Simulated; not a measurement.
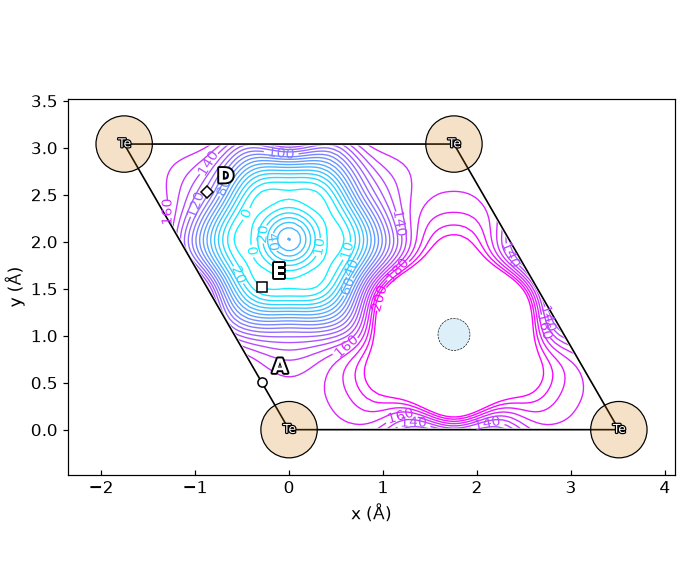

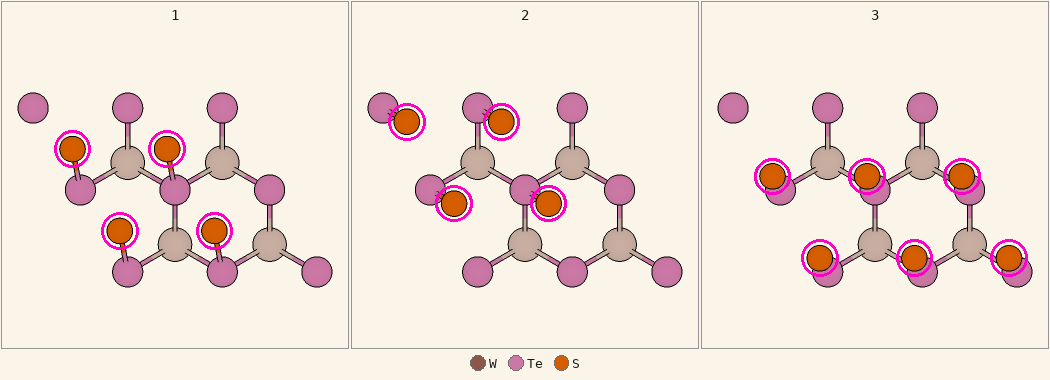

S on a two-dimensional sheet of Te₂W of the 1H type (3 atoms of substrate and one adsorbate in a 1 × 1 cell). 
- S is moved over the surface cell; relaxed at each place: the height of the adsorbate's atoms; substrate rigid; the origin of the map has the adsorbate above Te2.
- Places are given modulo a cell vector. The map is drawn in real space over the plane of the surface.
- The scan uses a 6 × 6 grid; 10 points were computed and 26 follow by symmetry.
- All energies are given in meV relative to the lowest grid point.
- With one adsorbate in each 1 × 1 cell, its nearest image is 3.5 Å away, so neighbouring adsorbates interact.
- Theory: DFT PBE+D3(BJ), scalar-relativistic, plane waves, PAW. Settings: cutoff 420 eV, k-mesh 9×9×1, gaussian smearing 0.05 eV, spin-polarised.

The picture shows contour lines labelled in meV (none above 200), labelled circles for the atoms of the top layer and small ones for the second layer, the outline of one cell of the plane, lettered points. Between grid points the surface is interpolated. The numbered pictures are the structures at these points, in random order. Rings mark the moved atoms.

**Which structure belongs to which point?**

A is structure 3: (0/6, 1/6) of the cell vectors [nearest 1 Te at 2.24 Å], 167 meV; D is structure 2: (1/6, 5/6) of the cell vectors [nearest 1 Te at 2.29 Å], 116 meV; E is structure 1: (1/6, 3/6) of the cell vectors [nearest 1 Te at 2.43 Å], 0 meV.

PAW datasets: the set soft_1.

The run behind this (4 atoms in its input) took 21 min of wall time on one thread of AMD EPYC 7R43 (Zen 3). Command: `dft run input.yaml --threads 1 --pin off --max-ram 3072MiB --backend cpu --events-out ev --progress --plain --runs-dir out`. The host was shared, and the program was a development build.
